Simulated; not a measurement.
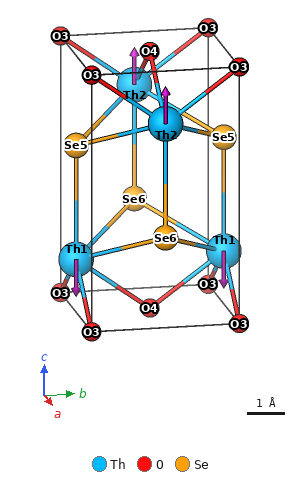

This is a relaxation of crystalline ThSeO (built on the PbFCl type) (coarse preliminary run). The starting structure is drawn; purple arrows show the displacements (the part carried along by the change of the cell is left out), magnified 5 times.

The picture is a ball-and-stick view of the cell of the calculation, seen slightly off an axis.

Computed with an electronic-structure code, DFT PBE, scalar-relativistic, plane waves, PAW. (plane-wave cutoff 420 eV; k-point mesh 4 × 4 × 4; occupations gaussian; smearing width 0.05 eV; no spin polarisation; cell relaxed at fixed volume; force threshold 0.04 eV/Å; at most 40 steps)

What did the optimiser do to the structure, and how much energy did it gain?

After 5 accepted moves (6 points after the start) the energy has fallen by 0.629 eV per cell of the calculation. The largest force component goes from 3 to 0.017 eV/Å. Pressure: −10.46 GPa at the start and −5.86 GPa at the end. At 1 point the geometry stayed and the basis and grid were re-selected for the new cell (energy shift of 2.7 meV per cell of the calculation at most each time). The largest moves relative to the cell, 0.22 Å, are those of Th1 and Th2. Th1 goes along −c. Se and O stay in place. The drawn cell changes at constant volume: a = b 4.148 → 4.069 Å (−1.9 %), c 7.312 → 7.599 Å (+3.9 %). Some distances before and after: Th1–Se5 3.246 → 3.585 Å, Th1–O3 2.562 → 2.440 Å, Th1–Se5 (another image) 4.066 → 4.013 Å, Th1–Se6 3.117 → 3.165 Å. Among the angles between lasting bonds that change: Th1–Se6–Th1 140.4° → 130.8°, Th1–O3–Th1 108.1° → 113.0°, Th1–Se6–Th2 109.8° → 114.6°. The space group stays P4/nmm (No. 129).

Cost: the PBE fixed-volume relaxation behind this (6 atoms in its input) took 8.8 s of wall time on 8 threads of Arm Neoverse V1. Launch command: `dft run input.yaml --threads 8 --pin off --max-ram 12288MiB --backend cpu --events-out ev --progress --plain --runs-dir out`. The host was shared with other jobs. The program was a development build.
